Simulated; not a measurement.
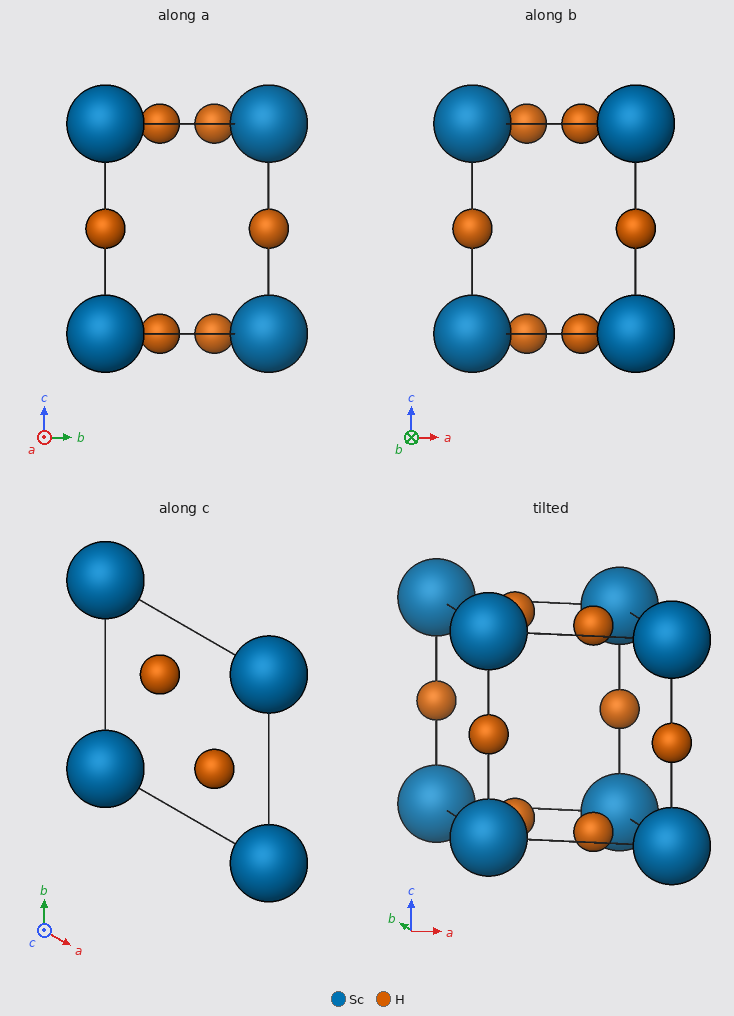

Drawn in the spheres-only manner and seen along the a axis, along the b axis, along the c axis and slightly off an axis. One conventional unit cell is framed, with atoms on its boundary repeated.

Lattice parameters: a = 3.5110 Å, b = 3.5110 Å, c = 3.9084 Å, α = 90.000°, β = 90.000°, γ = 120.000°.

Question: Write the structure as a CIF with its space group and independent sites.

Answer:
```cif
data_structure
_symmetry_space_group_name_H-M 'P 6/m m m'
_symmetry_Int_Tables_number 191
_cell_length_a 3.5110
_cell_length_b 3.5110
_cell_length_c 3.9084
_cell_angle_alpha 90.000
_cell_angle_beta 90.000
_cell_angle_gamma 120.000
_cell_volume 41.72
loop_
_atom_site_label
_atom_site_type_symbol
_atom_site_symmetry_multiplicity
_atom_site_Wyckoff_symbol
_atom_site_fract_x
_atom_site_fract_y
_atom_site_fract_z
_atom_site_occupancy
Sc1 Sc 1 a 0.0000 0.0000 0.0000 1
H1 H 1 b 0.0000 0.0000 0.5000 1
H2 H 2 c 0.3333 0.6667 0.0000 1
```

The model was built from a structure type filled with these elements by a generator (whether the compound takes this form wasn't checked). Relaxation method: DFT PBE, scalar-relativistic, plane waves, PAW.

The PBE cell relaxation behind this (4 atoms in its input) took 14 s of wall time on one thread of Intel Xeon 6975P-C (Granite Rapids), with a peak memory of 0.48 GiB. Command: `dft run input.yaml --threads 1 --pin off --max-ram 2560MiB --backend cpu --events-out ev --progress --plain --runs-dir out`. The host was shared with other jobs. The program was a development build.
